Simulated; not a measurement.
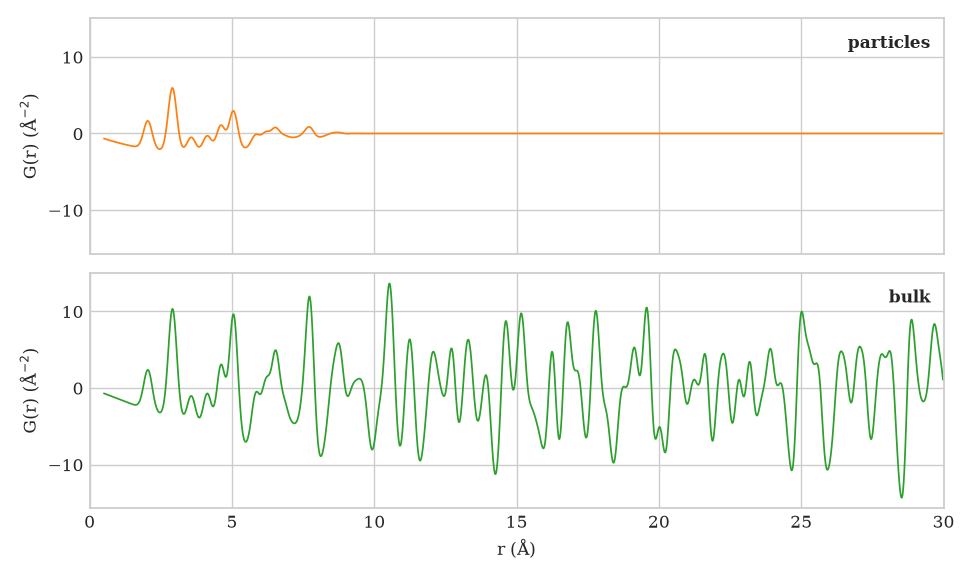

Simulated X-ray pair distribution function, G(r) = R(r)/r − 4πρ₀r, summed over the atomic distances of the structure with each pair weighted by the product of the atomic numbers (X-ray weights at Q = 0); every distance is a Gaussian of σ = 0.15 Å, for spherical particles of CuO with the bulk structure: the bulk G(r) is multiplied by the envelope of a sphere of diameter D, 1 − 3r/2D + r³/2D³, with no surface relaxation. The number density is 0.113 atoms per Å³. Basis of the simulation: coordinates from a relaxation (final pressure about 20 GPa) with DFT, PAW plane waves, pbe+U; the starting structure was generated, so it need not be a known form of this composition.

Estimate the particle diameter.

Answer. About 10 Å (1.0 nm): the signal is half of the bulk amplitude at r ≈ 3.5 Å and vanishes at r = D, fading from view somewhat earlier.

Roughly how many atoms does one particle hold?

Answer. About 59 (number density 0.113 Å⁻³ times πD³/6).

The run behind this (2 atoms in its input) needed 26 s of wall time on 2 threads of Intel Xeon 6975P-C (Granite Rapids). The command was `dft run input.yaml --threads 2 --pin off --max-ram 4096MiB --backend cpu --events-out ev --progress --plain --runs-dir out`. The host was shared with other jobs. The program was a development build.
